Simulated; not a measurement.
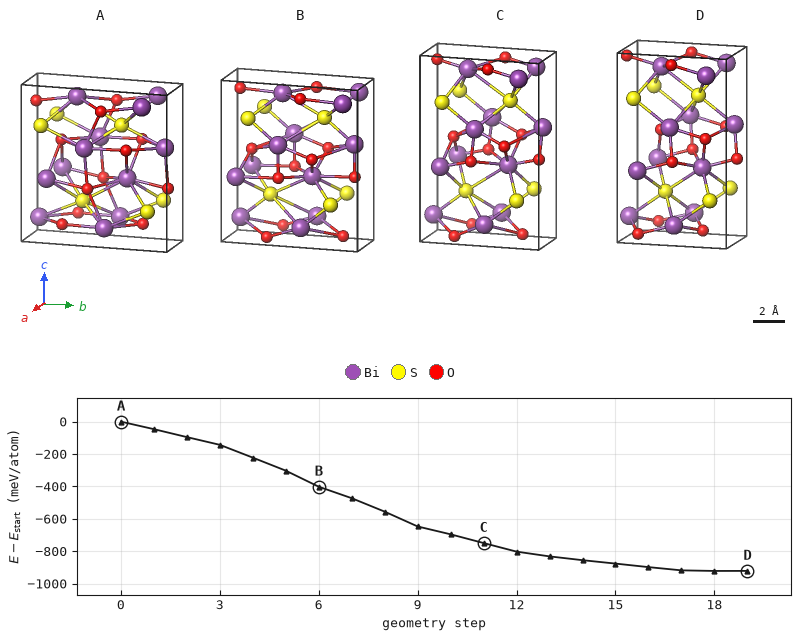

Frames of a relaxation of solid Bi$_{2}$SO$_{2}$ (built on the Na2PdS2-36 type type), marked on the history of the run. The picture is a ball-and-stick view of the larger cell on standard axes (2 times the calculation's cell), seen slightly off an axis.

All numbers below come from DFT, PBEsol, plane waves, PAW. Set-up: plane-wave cutoff 420 eV; k-point mesh 6 × 2 × 4; occupations fermi dirac; smearing width 0.03 eV; no spin polarisation; cell and atoms relaxed; force threshold 0.01 eV/Å; at most 120 steps.

Q: What happens along the run?

A: The run was cut off at its time limit before it had confirmed the relaxation, so the last structure need not be the relaxed one. The largest moves relative to the cell, 1.16 Å, are those of O atoms. By element the largest moves are O 1.16 Å, Bi 0.65 Å, S 0.45 Å. Cell: a 3.430 → 3.828 Å (+11.6 %), b 9.923 → 7.316 Å (−26.3 %), c 10.474 → 12.659 Å (+20.9 %), γ 90.0° → 96.4°. Volume −1.2 %. Among the contacts that change: Bi–O 2.777 → 4.212 Å, O–S 2.287 → 3.437 Å, Bi–O 2.879 → 3.772 Å, O–S 2.286 → 3.170 Å. Among the angles between lasting bonds that change: S–Bi–S 67.3° → 84.2°, Bi–S–Bi 67.3° → 84.2°, Bi–S–Bi 110.2° → 95.5°. The space group stays P2_1 (No. 4). The energy falls by 921 meV per atom in 19 geometry steps. Largest force component: 0.62 eV/Å at the start, 0.16 eV/Å at the end. Pressure: −3.98 GPa at the start and −1.62 GPa at the end. Cost: 5.7 min on 4 threads of Intel(R) Xeon(R) Processor @ 2.50GHz (Skylake/Cascade Lake), with other jobs on the host, peak memory 0.66 GiB. From step 0 to 6: O atoms move most (0.99 Å), volume −1.4 %, energy −402 meV per atom. From step 6 to 11: Bi atoms move most (0.49 Å), volume +1.7 %, energy −348 meV per atom. From step 11 to 19: O atoms move most (0.85 Å), volume −1.4 %, energy −172 meV per atom.

| step | E − E(0), meV/atom | largest force component, eV/Å | pressure, GPa | volume, Å³/atom |
| --- | --- | --- | --- | --- |
| 0 | 0.00 | 0.6203 | -3.98 | 17.825 |
| 1 | -46.36 | 0.9103 | 10.05 | 15.813 |
| 2 | -95.32 | 0.8694 | 2.37 | 16.637 |
| 3 | -143.09 | 1.2519 | 2.18 | 16.785 |
| 4 | -222.08 | 1.4281 | 2.81 | 16.894 |
| 5 | -302.45 | 1.1983 | 3.39 | 17.056 |
| 6 | -401.62 | 0.8808 | 1.43 | 17.573 |
| 7 | -472.47 | 1.1777 | 4.28 | 17.807 |
| 8 | -555.47 | 0.8979 | -0.23 | 18.177 |
| 9 | -646.94 | 0.7061 | -0.35 | 18.101 |
| 10 | -695.41 | 1.0656 | 1.03 | 17.909 |
| 11 | -749.24 | 0.5773 | -0.24 | 17.872 |
| 12 | -802.30 | 0.5724 | 1.04 | 17.600 |
| 13 | -831.65 | 0.4521 | 1.37 | 17.516 |
| 14 | -855.00 | 0.2289 | -0.83 | 17.683 |
| 15 | -876.05 | 0.3173 | 0.83 | 17.385 |
| 16 | -897.83 | 0.2523 | 0.32 | 17.363 |
| 17 | -917.82 | 0.2079 | -0.46 | 17.492 |
| 18 | -921.45 | 0.0798 | 0.55 | 17.436 |
| 19 | -921.16 | 0.1605 | -1.62 | 17.617 |
